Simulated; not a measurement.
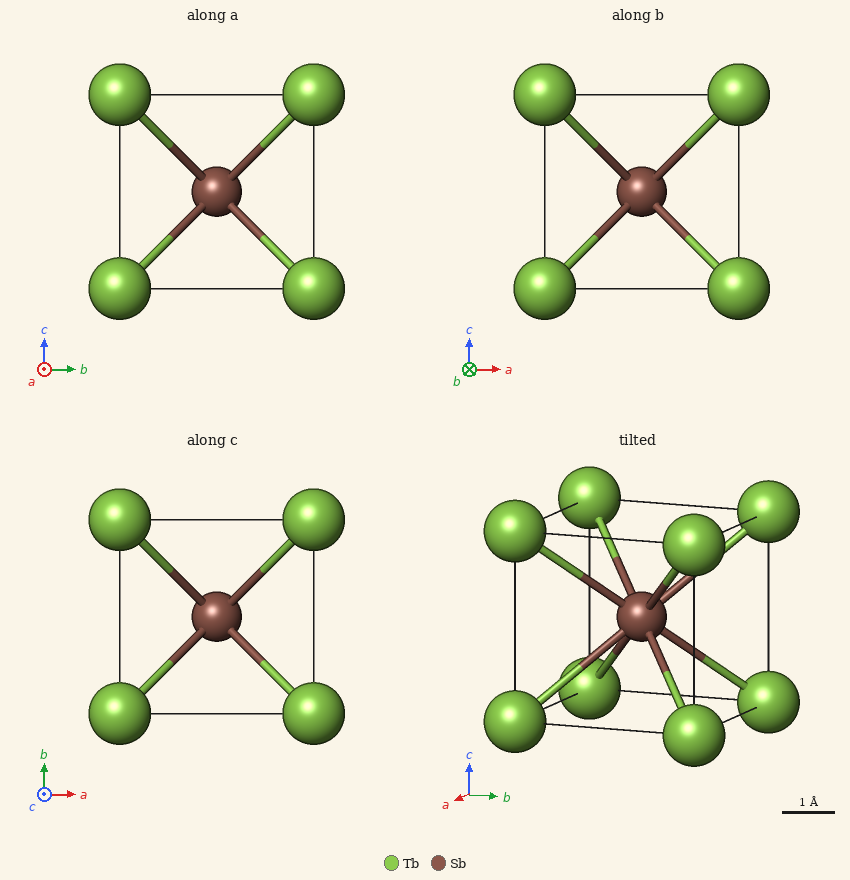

We look at a ball-and-stick model of the crystal along the a axis, along the b axis, along the c axis and slightly off an axis. Thin lines show the conventional unit cell, with boundary atoms drawn in all their periodic places.

Lattice parameters: a = 3.7978 Å, b = 3.7978 Å, c = 3.7978 Å, α = 90.000°, β = 90.000°, γ = 90.000°.

### Record the structure as a CIF in P1 with every atom of the cell.

```cif
data_structure
_symmetry_space_group_name_H-M 'P 1'
_symmetry_Int_Tables_number 1
_cell_length_a 3.7978
_cell_length_b 3.7978
_cell_length_c 3.7978
_cell_angle_alpha 90.000
_cell_angle_beta 90.000
_cell_angle_gamma 90.000
_cell_volume 54.78
loop_
_atom_site_label
_atom_site_type_symbol
_atom_site_fract_x
_atom_site_fract_y
_atom_site_fract_z
_atom_site_occupancy
Tb1 Tb 0.0000 0.0000 0.0000 1
Sb1 Sb 0.5000 0.5000 0.5000 1
```

The initial geometry was a structure type filled with these elements by a generator (whether the compound takes this form wasn't checked). The cell was then strained or its atoms displaced on purpose. It went into a calculation with the program.

The PBEsol single point behind this (2 atoms in its input) took 36 s of wall time on 4 threads (processor not recorded). The program was a development build.
